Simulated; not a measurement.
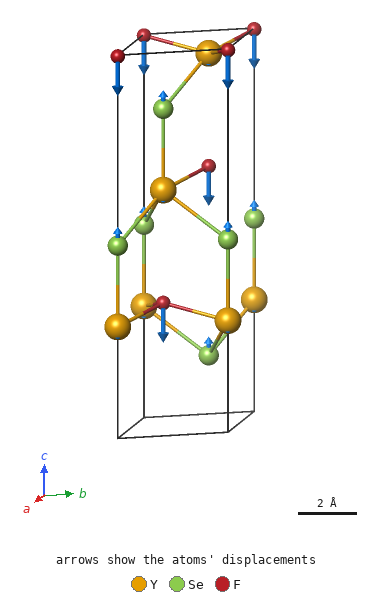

One vibrational mode of a crystal of YSeF (a generated structure) at the zone centre. The blue arrows are the displacements of the atoms (eigenvector over the root of the mass), of arbitrary overall length and sign. The picture is a ball-and-stick view of the conventional cell (3 times the calculation's cell), seen slightly off an axis. Lengths and directions refer to the drawn axes.

Level of theory: DFT PBE+D3(BJ), scalar-relativistic, plane waves, PAW.

Input
```yaml
crystal:
  lattice:
    - [1.996667417, 1.1527764707, 4.5086264784]
    - [-1.996667417, 1.1527764707, 4.5086264784]
    - [0.0, -2.3055529414, 4.5086264784]
  atoms:
    - { symbol: "Y", position: [0.7088426344, 0.7088426344, 0.7088426344] }
    - { symbol: Se, position: [0.4968831098, 0.4968831098, 0.4968831098] }
    - { symbol: F, position: [0.0032666059, 0.0032666059, 0.0032666059] }
basis:
  ecutwfc: 420
kpoints:
  mp_grid: { grid: [6, 6, 6] }
hamiltonian:
  xc: pbe
  dispersion: d3bj
scf:
  occupations: { method: fixed }
output:
  eigenvalues: true
phonons:
  method: dfpt
  dielectric: true
  rigid_motions: translations
  eigenvectors: true
  qmesh: [2, 2, 2]
  temperatures: { t_max: 1000, t_step: 100 }
  qpath:
    path:
      - [[0.0, 0.0, 0.0], [-0.5, -0.5, -0.5], [-0.5, -0.210249, -0.789751]]
      - [[-0.210249, 0.210249, -0.5], [0.0, 0.0, -0.5], [0.0, 0.0, 0.0], [0.0, 0.3551245, -0.3551245]]
      - [[-0.3551245, 0.0, -0.6448755], [-0.5, 0.0, -0.5], [0.0, 0.0, 0.0]]
    npoints: 8
```

Run as
```bash
dft run input.yaml --threads 1 --pin off --max-ram 2560MiB --backend cpu --events-out ev --progress --plain --runs-dir out
```

Frequencies are those without the non-analytic (LO–TO) term.

Describe the mode and give its frequency.

Answer. This is the A₁ mode at 7.67 THz, the highest optical level, infrared- and Raman-active by symmetry. The F and Y sublattices move against the Se sublattice, along c; the kinetic energy is shared as F 70 %, Se 29 %, Y 1 %. Its infrared intensity is 0.094 (D/Å)²/amu.

Timing: the PBE+D3(BJ) phonon run behind this took 7 min of wall time on one thread of Arm Neoverse V1, with a peak memory of 0.74 GiB. The host was shared with other jobs. The program was a development build.
